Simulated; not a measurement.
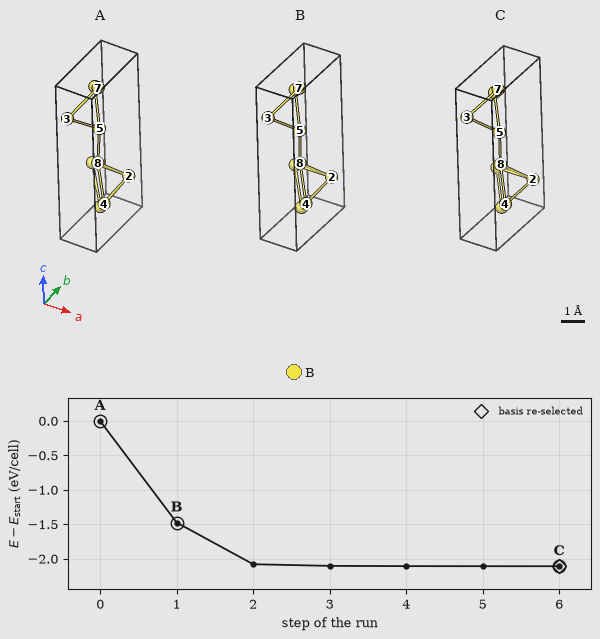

Frames of a relaxation of a crystal of B (a generated structure, set up in P1) (coarse preliminary run), marked on the history of the run. A ball-and-stick model of the cell of the calculation, seen from a free direction.

Theory: DFT PBE, scalar-relativistic, plane waves, PAW. Settings: plane-wave cutoff 420 eV; k-point mesh 12 × 6 × 4; occupations gaussian; smearing width 0.2 eV; no spin polarisation; cell and atoms relaxed; force threshold 0.025 eV/Å; at most 60 steps.

### What happens along the run?

Over 5 accepted moves (6 points after the start) the energy falls by 2.107 eV per cell of the calculation. Largest force component: 5.9 eV/Å at the start, 0.011 eV/Å at the end. The pressure goes from 4.51 to 0.02 GPa. At 1 point the geometry stayed and the basis and grid were re-selected for the new cell (energy shift of 0.5 meV per cell of the calculation at most each time). A B atom moves most relative to the cell: 0.26 Å along [1 3 −2]. Cell: a 1.945 → 1.903 Å (−2.1 %), b 4.002 → 4.012 Å (+0.2 %), c 8.028 → 8.020 Å (−0.1 %), α 87.1° → 89.9°, β 91.8° → 90.0°, γ 93.2° → 90.0°. Volume −1.7 %. Among the contacts that change: B–B 1.529 → 1.882 Å, B–B 1.609 → 1.882 Å, B–B 2.114 → 1.881 Å, B–B 2.091 → 1.880 Å. The space group (tolerance 0.01 Å) goes from P1 (No. 1) to Cccm (No. 66). Energy changes below include the shifts from bases selected anew. From step 0 to 1: a B atom moves most (0.10 Å), volume −0.3 %, energy −1.473 eV per cell of the calculation. From step 1 to 6: a B atom moves most (0.17 Å), volume −1.3 %, energy −0.634 eV per cell of the calculation.

Time and hardware: the PBE cell relaxation behind this (8 atoms in its input) needed 2.9 min of wall time on one thread of Arm Neoverse V1, with a peak memory of 0.46 GiB. Launch command: `dft run input.yaml --threads 1 --pin off --max-ram 2560MiB --backend cpu --events-out ev --progress --plain --runs-dir out`. The host was shared, so the time is rough. The program was a development build.
